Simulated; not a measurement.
System: MgZrN2, space group R-3m (No. 166), 4 atoms in the primitive cell, relaxed with r2SCAN; a = 3.214 Å, c = 15.384 Å (hexagonal axes). Starting point: PBE, built-in PAW set, no spin polarisation, no spin-orbit coupling, 6×6×6 k mesh, 420 eV cutoff, fixed occupations. Many-body step: G0W0 with empty bands 74, screening cutoff 80 eV and frequency treatment contour deformation.

In PBE the smallest gap over these k points is 1.07 eV, with direct gaps of 2.07 eV at F, 2.94 eV at L and 2.97 eV at Γ.

Question: What does G0W0 give?

Answer: Over the k points that were corrected, the smallest gap goes from 1.07 eV in PBE (Γ to F) to 1.62 eV in G0W0 (Γ to F), a change of +0.55 eV (+52 %). Counted from the valence top, the lowest empty level moves by +0.55 eV at F, +0.77 eV at L and +0.85 eV at Γ; over the 16 points that were corrected the shifts run from +0.55 to +0.87 eV: a spread of 0.32 eV on a mean of 0.74 eV, so one scissor shift doesn't describe this level. Only two empty levels a point were corrected, so a higher one could drop under them. The top filled level also moves against the valence top, by −0.16 eV at F. The quasiparticle weight (renormalisation factor) lies between 0.74 and 0.79 for the top filled and first empty levels.

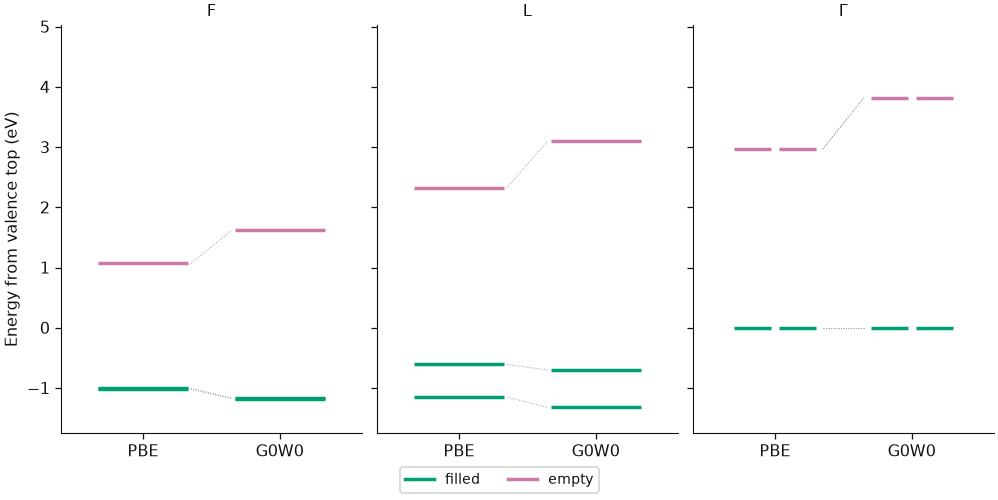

Levels at F, L and Γ in PBE and in G0W0, each set counted from its own valence top. In reduced coordinates of the cell that was run, F is (0.5, 0.5, 0) and L is (0.5, 0, 0).

| k point | PBE direct gap (eV) | G0W0 direct gap (eV) |
| --- | --- | --- |
| F | 2.07 | 2.79 |
| L | 2.94 | 3.80 |
| Γ | 2.97 | 3.82 |

The k mesh is thin for GW. The cell was built by a generator and needn't be a form met in nature. Bands, cutoffs and mesh are finite, so these values aren't at the basis limit.

Cost: the run behind this (4 atoms in its input) took 74 s of wall time on 2 threads of AMD EPYC 9R45 (Zen 5). Launch command: `dft run input.yaml --threads 2 --pin off --max-ram 3686MiB --backend cpu --events-out ev --progress --plain --runs-dir out`. The host was shared, so the time is rough. The program was a development build.
